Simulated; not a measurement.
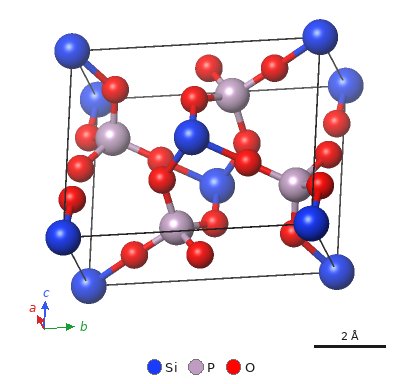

The crystal in a ball-and-stick representation, seen from a general direction. The edges of the conventional unit cell are marked.

The composition is SiP$_{2}$O$_{7}$.

**What is the coordination of P?**

Four O in a tetrahedral arrangement at about 1.5 to 1.6 Å.

**Does the bonding give isolated units, chains, sheets or a framework?**

The bonds build a three-dimensional framework.

The cell started as a structure as deposited in the Crystallography Open Database. The cell was then strained or its atoms displaced on purpose. The atoms were relaxed in a fixed cell with DFT, PBE, plane-wave PAW, scalar-relativistic, frozen cores.

At this level of theory the cell isn't at rest (compressed, at 8 GPa), so its distances can differ from those at equilibrium, the more so the softer the solid.

Run time: the run behind this (20 atoms in its input) needed 52 s on one thread of Intel Xeon Platinum 8375C (Ice Lake), with a peak memory of 0.64 GiB. The host was shared, and the program was a development build.
